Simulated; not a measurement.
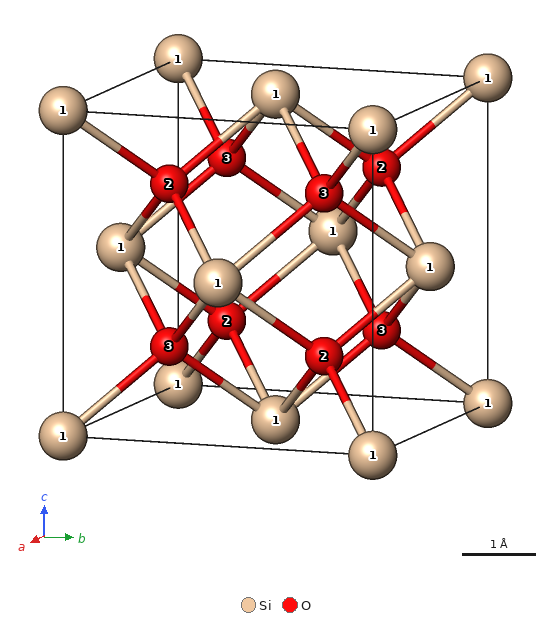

**Figure 1.** The input geometry (ball-and-stick view of the cell 4 times as large as that of the calculation, set on its symmetry axes, seen slightly off an axis; atoms are numbered from 1 in the order of the input).

# Band-structure calculation, with input and output: SiO$_{2}$

The run: band-structure calculation of SiO$_{2}$ (Fm-3m, 3 atoms in the cell). Method and program: DFT, PBE, plane waves, PAW, no spin polarisation.

The structure was built on a prototype by a generator. The geometry comes from this level: r2SCAN (a point of a series of strains). Figures and captions count atoms from 1; the log counts them from 0 in places.

Input file
```yaml
crystal:
  lattice:
    - [0.0, 2.2641691173, 2.2641691173]
    - [2.2641691173, 0.0, 2.2641691173]
    - [2.2641691173, 2.2641691173, 0.0]
  atoms:
    - { symbol: Si, position: [0.0, 0.0, 0.0] }
    - { symbol: O, position: [0.25, 0.25, 0.25] }
    - { symbol: O, position: [0.75, 0.75, 0.75] }
kpoints:
  mp_grid: { grid: [10, 10, 10] }
  band_path:
    path:
      - [0.0, 0.0, 0.0]
      - [0.5, 0.0, 0.5]
      - [0.625, 0.25, 0.625]
      - [0.375, 0.375, 0.75]
      - [0.5, 0.5, 0.5]
      - [0.5, 0.25, 0.75]
    npoints: 1
hamiltonian:
  xc: pbe
scf:
  occupations: { method: fermi_dirac, width: 0.02 }
  n_extra_bands: 4
output:
  forces: true
  stress: true
  eigenvalues: true
```

Machine: 2 threads of an x86-64 CPU, shared host.

The program's output
```
scf.n_extra_bands = 4 over 8 filled bands (N_el = 16.0): the run solves 12 bands
Engine: dft, x86_64-unknown-linux-gnu
Pseudopotentials: kind: paw
Pseudopotential: Si, paw, valence charge 4, recommended cutoff 420 eV (normal), Si.paw
Pseudopotential: O, paw, valence charge 6, recommended cutoff 420 eV (normal), O.paw
Functional definition: PBE
  parameter kappa = 0.804
  parameter beta = 0.06672455060314922
  exchange = pbe_x(kappa = kappa, mu = beta*pi^2/3)
  correlation = pbe_c(beta = beta)
Crystal: 3 atoms, lattice volume = 23.214 Å³
Basis set: ecut = 420 eV, 459 PW (Γ), exchange–correlation on 48×48×48 points (8 copies of the dense FFT grid, shifted against one another)
Bands: 12, of which v1, the nominal top of the filled ones, is band 8 counted from 1 (7 counted from 0)
Symmetry: 48 space group operations
Space group: Fm-3m (ITA 225), of the structure as read, at distance tolerance 2.9e-5 Å
k-points: 47 of 1000
Non-local potential: Si, projectors of the file, l = 0: 2, l = 1: 2, l = 2: 2
Non-local potential: O, projectors of the file, l = 0: 2, l = 1: 2, l = 2: 1
PAW form: soft (Blöchl's): semilocal exchange-correlation on the pseudo side does not see the compensation charge
PAW one-centre angular grid: Si, 110 points (default); XC on 64 Gauss nodes
PAW one-centre angular grid: O, 110 points (default); XC on 64 Gauss nodes
Initial density: superposition of atomic densities (neutral atoms: chi_scale 0, normalization atom), corrected by the library's trained network
Initial wavefunctions: pseudopotential atomic-orbital guess
Functional: x = pbe(κ = 0.804, μ = 0.2195149727645171), c = pbe(β = 0.06672455060314922)
SCF iter   1: F=—  HF=-1770.246414 eV  |F-HF|=—  |Δ(HF+E_count)|=         —  Δρ=7.47e-3  dr2=1.12e-2  ethr=1.77e-3  ⟨swp⟩=6.1  Hψ=3748  notcnv=0
preconditioner: auto → none  [insulator: Δε(μ)=2.185 eV  Ē_g=16.902 eV  σ=0.020 eV  W_gap=1.00  n_scr=8 (ndim 8)  ℏωp=30.8 eV  f_vac=0.006  D(μ)=0.00/eV (n_scr^D=0)  ε∞_Penn≈4.3]
SCF iter   2: F=—  HF=-1770.243491 eV  |F-HF|=—  |Δ(HF+E_count)|=   2.92e-3  Δρ=1.82e-3  dr2=6.86e-4  ethr=6.99e-5  ⟨swp⟩=2.1  Hψ=1159  notcnv=0
SCF iter   3: F=—  HF=-1770.243462 eV  |F-HF|=—  |Δ(HF+E_count)|=   2.84e-5  Δρ=4.19e-4  dr2=1.35e-5  ethr=4.29e-6  ⟨swp⟩=2.3  Hψ=1029  notcnv=0
SCF iter   4: F=—  HF=-1770.243534 eV  |F-HF|=—  |Δ(HF+E_count)|=   7.17e-5  Δρ=4.59e-5  dr2=1.19e-7  ethr=8.41e-8  ⟨swp⟩=2.0  Hψ=910  notcnv=0
iter 5 did not close the SCF: its close was put off for the readings that it lacked (scf_convergence_deferred on its scf_iter line)
SCF iter   5: F=-1770.243534 eV  HF=-1770.243534 eV  |F-HF|=5.68e-9  |Δ(HF+E_count)|=   2.34e-7  Δρ=7.90e-6  dr2=8.54e-9  ethr=7.43e-10  ⟨swp⟩=2.0  Hψ=940  notcnv=0
SCF iter   6: F=-1770.243534 eV  HF=-1770.243534 eV  |F-HF|=5.12e-11  |Δ(HF+E_count)|=   1.97e-9  Δρ=8.36e-7  dr2=1.12e-10  ethr=5.34e-11  ⟨swp⟩=1.9  Hψ=1736  notcnv=0
SCF 1 converged in 6 iterations: F = -1770.243534 eV  dr2 = 1.12e-10
  greatest PAW one-centre occupation: 0.873 electrons in one spin orbital (limit 2), on the O atom at site 2 (counted from 0), in its partial waves of l = 0
NSCF: frozen V_eff on 6 k-points
SCF converged after 6 iterations
Free energy (F): -1770.243534 eV
Harris-Foulkes:  -1770.243534 eV  (|F-HF|=5.12e-11)
Internal energy: -1770.243534 eV  (E = F + TS)
E sigma→0 (E₀):  -1770.243534 eV
Fermi energy:    13.062463 eV
--- Per-component energies (eV) ---
  E_band       = 53.986592
  E_kinetic    = 405.402563
  E_local      = -583.671424  (includes V_loc(G=0)·N_el)
  E_nonlocal   = 116.941275
  E_hartree    = 214.828514
  E_xc         = -205.568034
  E_vxc        = -239.417000  (∫ρ·V_xc dr)
  E_paw        = -829.536377  (= ΣΔE_a)
  E_vpaw       = -74.931106  (= ΣTr[D̂ρ^β])
  E_aug_tail   = 0.004966  (compensation charges beyond the density's cutoff)
  E_ewald      = -888.645017
  E_smearing   = -0.000000  (= −TS)
  E_closure    = -0.000000  (closes the sum)
  Σ components = -1770.243534   (vs F -1770.243534, Δ=0.00e0)
--- Forces (eV/Å), atoms counted from 1 ---
  atom   1  Si    -0.00000000     0.00000000     0.00000000
  atom   2  O      0.00000000    -0.00000000     0.00000000
  atom   3  O      0.00000000     0.00000000     0.00000000
  max |Σ_I F_I| component: 2.31e-17 eV/Å
--- Stress (GPa, compression-positive) ---
        9.960006      -0.000000      -0.000000
        0.000000       9.960006       0.000000
       -0.000000      -0.000000       9.960006
  P = ⅓ Tr σ = 9.9600 GPa (99.600 kbar)
--- Band table (eV; the first three rows and the last of 47) ---
  k-point 0: bands = ["-10.9571", "-4.0558", "6.1883", "6.1883", "6.1883", "9.7509", "9.7509", "9.7509", "14.2633", "18.0011", "18.0011", "18.0011"]
  k-point 1: bands = ["-10.8129", "-4.2456", "6.0770", "6.1964", "6.1964", "9.2234", "9.5657", "9.5657", "14.9525", "18.0912", "18.2649", "18.2649"]
  k-point 2: bands = ["-10.3877", "-4.7933", "5.7651", "6.2406", "6.2406", "8.2880", "9.0768", "9.0768", "16.2166", "18.6258", "19.0332", "19.0332"]
  k-point 46: bands = ["-7.5529", "-6.8960", "1.0888", "2.8825", "6.0818", "8.1825", "11.2541", "11.7561", "16.4476", "20.6614", "22.1489", "23.4152"]
```

File bands.tsv
```
# k_distance	band_0	band_1	band_2	band_3	band_4	band_5	band_6	band_7	band_8	band_9	band_10	band_11
# fermi_ev = 13.062463
# lock_threshold_ev = 1e-6
# [0, 0, 0] at k_distance = 0.000000
# [0.5, 0, 0.5] at k_distance = 1.387526
# [0.625, 0.25, 0.625] at k_distance = 1.878090
# [0.375, 0.375, 0.75] at k_distance = 2.727772
# [0.5, 0.5, 0.5] at k_distance = 3.577455
# [0.5, 0.25, 0.75] at k_distance = 4.558584
# levels_relative_to = fermi_ev
# free_energy_ev = -1770.243534
# largest_residual_norms_ev = 3.434e-4 4.119e-4 8.842e-4 9.826e-4 1.075e-3 1.017e-3 1.390e-3 5.495e-4 7.792e-4 9.942e-4 1.437e-3 1.151e-3
0.000000	-24.019604	-17.118225	-6.874180	-6.874180	-6.874180	-3.311573	-3.311573	-3.311573	1.200843	4.938598	4.938598	4.938598
1.387526	-21.231969	-19.025764	-12.479059	-9.227681	-9.227681	-2.036888	-2.036888	-1.043217	1.042019	7.236164	10.203139	11.759697
1.878090	-20.735679	-19.924354	-11.928412	-8.901796	-8.597451	-3.415200	-2.948222	-1.331704	3.060518	8.832613	8.840950	10.492468
2.727772	-20.735679	-19.924354	-11.928412	-8.901796	-8.597451	-3.415200	-2.948222	-1.331704	3.060518	8.832613	8.840950	10.492468
3.577455	-20.927628	-20.723191	-8.175085	-6.301897	-6.301897	-6.152275	-5.555621	-5.555621	5.035568	8.813838	9.089520	9.089520
4.558584	-20.302306	-20.302306	-11.891358	-10.305007	-5.956442	-5.956442	-1.768700	-1.350606	3.809231	7.133254	9.737596	9.737596
```

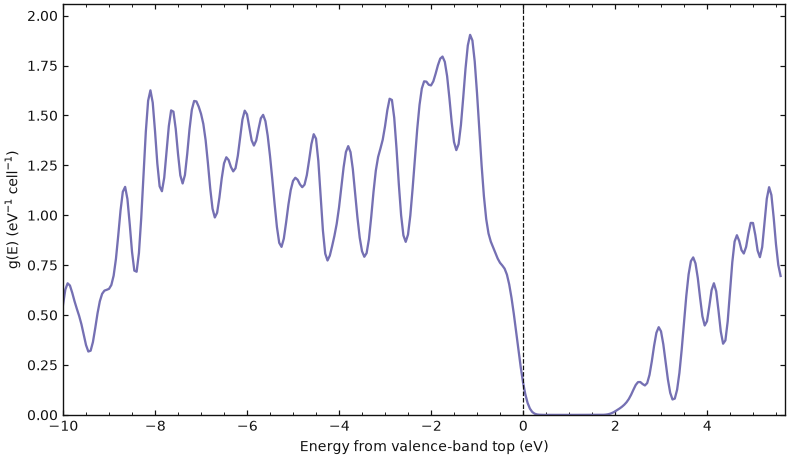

**Figure 2.** Density of states (the curve is built from the levels of the k mesh with Gaussians 0.3 eV wide, which also blur the band edges), with energies from the valence-band top. There is a gap of 2.09 eV on the k-point mesh. Small ripples come from the finite k-point mesh.

Results in brief

```csv
quantity,value
outcome,converged
space group (tolerance 0.01 Å),Fm-3m (225)
electrons treated,16
free energy,−1770.2435 eV
Fermi energy,13.062 eV
gap on the k-point mesh,2.09 eV
pressure,9.96 GPa
largest force (length of the vector),under 0.001 eV/Å
wall time,1.6 s (CPU time 2.4 s)
peak memory,0.3 GiB
```

Notes

The cell is under a pressure of 10.0 GPa at this level, so it is not at its equilibrium volume.
